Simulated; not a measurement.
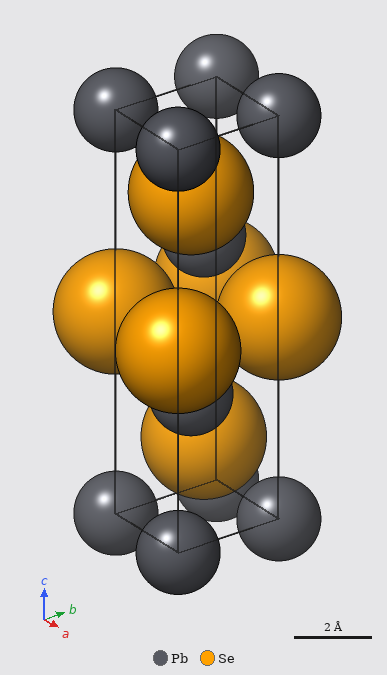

We look at a space-filling model of the crystal slightly off an axis. Lines trace the edges of the conventional unit cell.

PbSe, space group R-3m (No. 166), a = 4.291 Å, b = 4.291 Å, c = 10.891 Å, α = 90.00°, β = 90.00°, γ = 120.00°. It goes back to a structure type filled with these elements by a generator (whether the compound takes this form wasn't checked). The cell was then strained or its atoms displaced on purpose. It went into a calculation with the program.

This one geometry was computed with an electronic-structure code (DFT, plane waves, PAW) at three levels of theory: HSE06, PBE and r2SCAN. It was relaxed with r2SCAN and then strained.

Question: How does the band gap change with the level of theory?

Answer: PBE: a gap of 0.10 eV, indirect; r2SCAN: a gap of 0.37 eV, indirect; HSE06: a gap of 0.47 eV, indirect.

Question: Collect the results in a table.

Answer:
| level | cutoff (eV) | k-mesh of the run's cell | gap (eV) | pressure (GPa) |
| --- | --- | --- | --- | --- |
| HSE06 | 420 | 6×6×6 | 0.47 | 0.7 |
| PBE | 420 | 8×8×8 | 0.10 | 1.9 |
| r2SCAN | 500 | 8×8×8 | 0.37 | 0.9 |

Gaps are taken on the k-mesh, the band path or extra points of each run.

Wall time of the runs with 2 atoms in the input: PBE single point, 1.4 s; r2SCAN single point, 3.7 s; HSE06 single point, 52 s. They ran on 4 threads (processor not recorded). The times give a sense of scale, and aren't a controlled comparison. The program was a development build.
